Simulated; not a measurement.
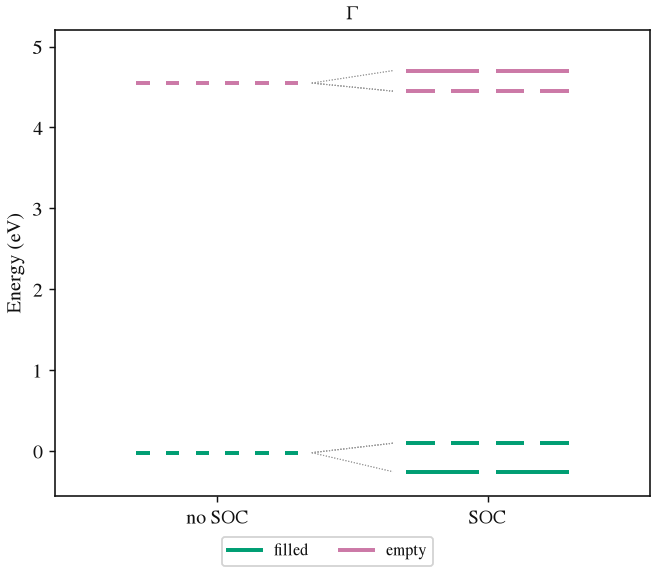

Levels at Γ, each bar one state with spin counted. Zero is the valence top without spin-orbit coupling, and the two sets are aligned on the mean of the six top valence states at Γ.

System: cubic perovskite-type SrHfO3, space group Pm-3m (No. 221), 5 atoms in the cell, relaxed with r2SCAN, then under −3 % hydrostatic strain; cubic a = 3.995 Å. Run without spin-orbit coupling: r2SCAN, built-in PAW set, 6×6×6 k mesh, 500 eV cutoff, fixed occupations. Run with it: r2SCAN, built-in PAW set, 6×6×6 k mesh, 500 eV cutoff, fixed occupations. Neither carries moments.

How does spin-orbit coupling split the valence top at Γ?

The threefold valence top at Γ (six states with spin) splits into a fourfold level on top and a twofold one 0.35 eV below it, the split-off level.

What happens to the direct gaps?

The vertical gap goes from 4.57 to 4.35 eV at Γ. The lowest empty level at Γ is threefold itself and splits by 0.25 eV.

And the smallest gap over all k points computed?

It narrows from 4.55 eV (valence top at R, conduction bottom at Γ) to 4.35 eV (valence top at Γ, conduction bottom at Γ).

The PAW data sets were made with another functional. LDA, GGA and most meta-GGA functionals understate gaps. SrHfO3 is cubic only at high temperature; at room temperature it is distorted.

Of two timed runs behind this (inputs of 5 atoms), the shorter took 3.5 s of wall time and the longer 9.1 s, on 2 threads of AMD EPYC 7R13 (Zen 3), plus one NVIDIA H100 GPU for one of the runs. Of these: r2SCAN single point, 3.5 s on 2 threads. The hosts were shared with other jobs. The program was a development build.
